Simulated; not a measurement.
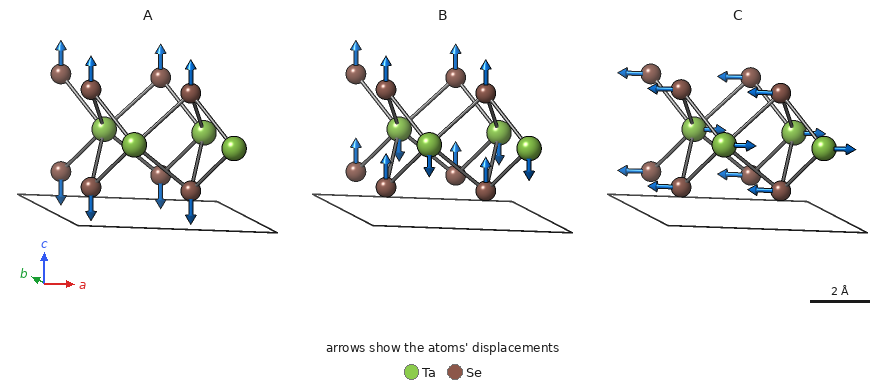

Modes of a free-standing layer of TaSe2 (a generated structure), space group P-6m2 (No. 187), at the zone centre (one member of each degenerate set). Displacements are drawn as blue arrows; their common scale and sign are arbitrary. The picture is a ball-and-stick view of the 2 × 2 repeat of the cell, outlined in the plane, without the vacuum, seen slightly off an axis.

All numbers below come from an electronic-structure code, DFT PBE, scalar-relativistic, plane waves, PAW.

The frequencies depend somewhat on the k-mesh and the smearing.

Which are infrared-active and which Raman-active?

Answer. A is A₁′, Raman-active by symmetry (227 cm⁻¹). B is A₂″, infrared-active by symmetry (250 cm⁻¹). C is E′, infrared- and Raman-active by symmetry (197 cm⁻¹). In a metal the free carriers screen the infrared response.

Limits of the set-up: the cell has an odd number of electrons but was run without spin polarisation; an odd number of electrons was run without spin polarisation, which fails if the electron would localise.

The PBE phonon run behind this needed 15 min on one thread of Arm Neoverse V2, with a peak memory of 2.2 GiB. Launch command: `dft run input.yaml --threads 1 --pin off --max-ram 3072MiB --backend cpu --events-out ev --progress --plain --runs-dir out`. The host was shared with other jobs. The program was a development build.
